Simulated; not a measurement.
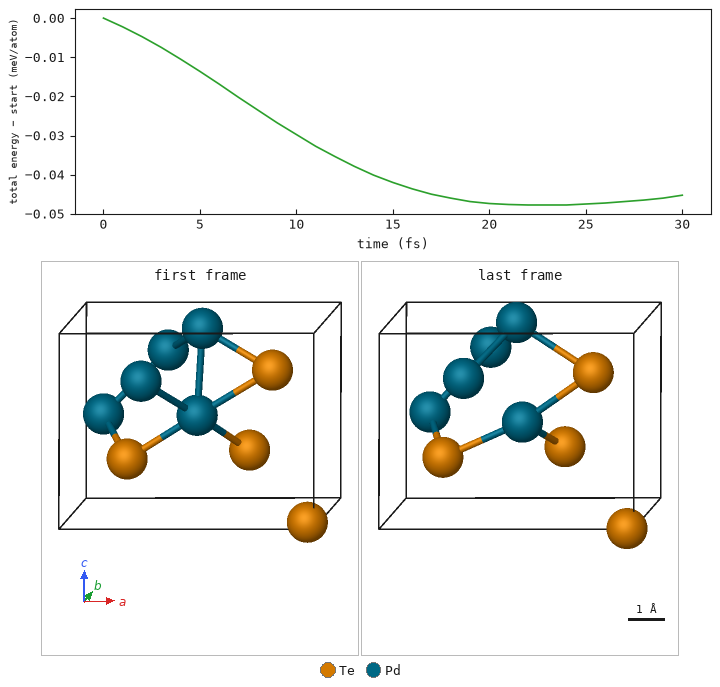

Molecular dynamics of a defect cell of composition TePd (8 atoms in the cell), 30 fs long. A ball-and-stick model of the simulation cell, seen slightly off an axis. Bonds to atoms that aren't drawn are left out.

Level of theory: DFT, PAW plane waves, PBE. Run with plane-wave cutoff 420 eV; k-point mesh 2 × 4 × 3; Fermi-Dirac smearing 0.1 eV; constant energy (NVE); velocities drawn for 2000 K; time step 1 fs.

Input file:
```yaml
crystal:
  lattice:
    - [6.436246, 3.584982, 0.176921]
    - [-2.116336, 3.534614, 0.019783]
    - [0.107328, 0.093171, 5.643267]
  atoms:
    - { symbol: Te, position: [0.969714, 0.056619, 0.02588] }
    - { symbol: Pd, position: [0.50763, 0.512305, 0.944761] }
    - { symbol: Pd, position: [0.070806, 0.971678, 0.434679] }
    - { symbol: Pd, position: [0.489981, 0.489685, 0.504209] }
    - { symbol: Te, position: [0.215905, 0.483368, 0.281901] }
    - { symbol: Te, position: [0.643393, 0.98423, 0.247257] }
    - { symbol: Pd, position: [0.322092, 0.993906, 0.757274] }
    - { symbol: Te, position: [0.785097, 0.493135, 0.733964] }
kpoints:
  mp_grid: { grid: [2, 4, 3] }
magnetization:
  spin_polarized: false
scf:
  occupations: { method: fermi_dirac, width: 0.1 }
hamiltonian:
  pseudopotentials: { kind: paw }
  xc: pbe
basis:
  ecutwfc: 420
md:
  timestep: 1.0
  n_steps: 30
  ensemble: nve
  temperature: 2000.0
  initial_velocities: maxwell_boltzmann
  seed: 496031
```

Command:
```bash
dft run input.yaml --threads 2 --pin off --max-ram 2560MiB --backend cpu --events-out ev --progress --plain --runs-dir out
```

Q: Is this trajectory numerically sound?

A: The total energy stays between −0.048 and 0 meV per atom of its start. A straight-line fit has a slope that amounts to −0.049 meV per atom over 30 fs (under 0.1 % of the mean kinetic energy), and the ripple about it is under 0.1 % of the kinetic energy's fluctuation. With a drift under 2 % and a ripple under 7 %, the integration is accurate. The mean temperature in the second half is 2639 K (standard deviation 78 K). The potential energy in the second half lies on average 72.4 meV per atom below the first frame.

Limits of the set-up: the k-point mesh may be coarse for a cell with partly filled bands; the periodic images lie only 4.1 Å apart, so the values are limited by the cell's size.

The run took about 11 core-minutes on a shared host.
